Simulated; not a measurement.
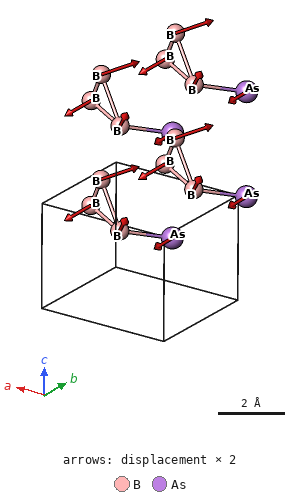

A relaxation of crystalline B3As (built on the random type) (coarse preliminary run). The starting structure is drawn; red arrows show the displacements (the part carried along by the change of the cell is left out), magnified 2 times.

The picture is a ball-and-stick view of the cell of the calculation, repeated 1 × 2 × 2 with one cell outlined, seen from a free direction.

Case: random cell without symmetry.

Theory: DFT PBE, scalar-relativistic, plane waves, PAW. (plane-wave cutoff 420 eV; k-point mesh 4 × 6 × 6; occupations gaussian; smearing width 0.1 eV; no spin polarisation; cell and atoms relaxed; force threshold 0.04 eV/Å; at most 70 steps)

> What happened in the run?

The atom that moves furthest relative to the cell is a B atom (0.65 Å along [−1 1 1]). Largest moves by element: B 0.65 Å, As 0.45 Å. Cell: a 4.228 → 5.236 Å (+23.8 %), b 3.220 → 2.834 Å (−12.0 %), c 3.701 → 3.304 Å (−10.7 %), α 87.7° → 90.3°, β 90.2° → 80.0°, γ 106.2° → 105.5°. Volume −3.9 %. Some distances before and after: B–B 2.662 → 1.730 Å, As–B 2.194 → 3.008 Å, B–B 2.378 → 1.681 Å, B–B 2.361 → 1.686 Å. New near contacts form: B–B (2.36 → 1.69 Å), B–B (2.38 → 1.68 Å). Among the angles between lasting bonds that change: B–B–As 69.0° → 102.4°, B–B–As 78.8° → 109.3°, B–As–B 143.4° → 167.5°. The space group stays P1 (No. 1). The energy falls by 13.054 eV per cell of the calculation in 15 accepted moves (19 points after the start). The largest force component goes from 44 to 0.019 eV/Å. The pressure goes from 65.28 to 0.03 GPa. The line search rejected the trial steps at points 12, 14 of the run, counted from 0. The SCF was repeated twice at an unchanged geometry on a basis and grid sized afresh for the cell, which shifted the energy by 50.1 meV per cell of the calculation at most. The run took 70 s on 1 thread of Intel(R) Xeon(R) 6975P-C (Granite Rapids), on a shared host, peak memory 0.42 GiB.

Limits of the set-up: the k-point mesh may be coarse for a cell with partly filled bands.
